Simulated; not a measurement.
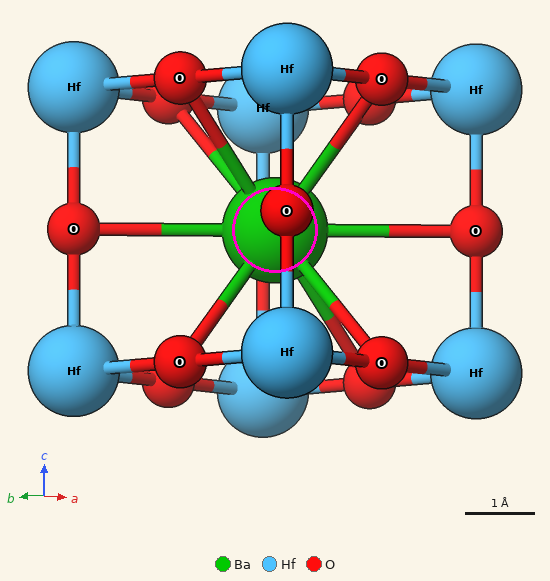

Perfect BaHfO₃. Style: ball-and-stick. Shown: the atoms within 3.8 Å of one point, from a free direction.

Level of theory: DFT, PBEsol, PAW, plane waves. Set-up: plane-wave cutoff 420 eV; k-point mesh 1 × 1 × 1; mesh shifted by (0.25, 0.25, 0.25); collinear spin. Fermi-Dirac smearing of 0.01 eV. A uniform background neutralises the charged cell. The axes drawn are those of the host's conventional cell.

A barium atom is replaced by vanadium at the ringed place, in charge state +1. The supercell has 40 sites, and the atoms are relaxed at the host's cell.

Q: Predict the relaxed surroundings of the defect.

A: In the host the Ba atom has 12 O at 2.94 Å; the V atom ends with 5 O at 1.99 to 2.13 Å. Of the host's atoms, an oxygen atom moves furthest from its site, by 0.74 Å. The V atom itself moves 1.22 Å from where it was put. The cell's net moment is 2.00 μB.

The relaxed defect, seen from the same direction:

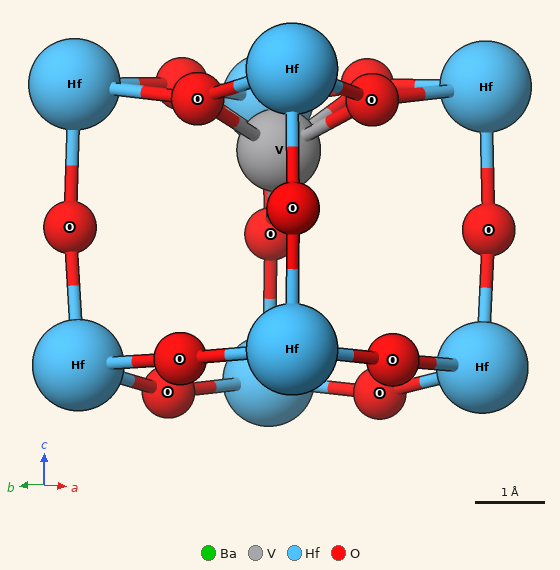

Limits of the set-up: the periodic images lie only 8.3 Å apart, so the values are limited by the cell's size; the cell is charged, on a uniform background, and energies carry no finite-size correction.

Run time: a run of the PBEsol relaxation behind this (40 atoms in its input) took 19 s of wall time on one NVIDIA GB200 GPU, with 8 threads of Arm Neoverse V2. The command was `dft run in.yaml --threads 8 --pin off --max-ram 118750MiB --runs-dir r --events-out ev --progress --plain --backend cuda --devices 0, --max-vram 170GiB`. The machine was shared, and the program was a development build.
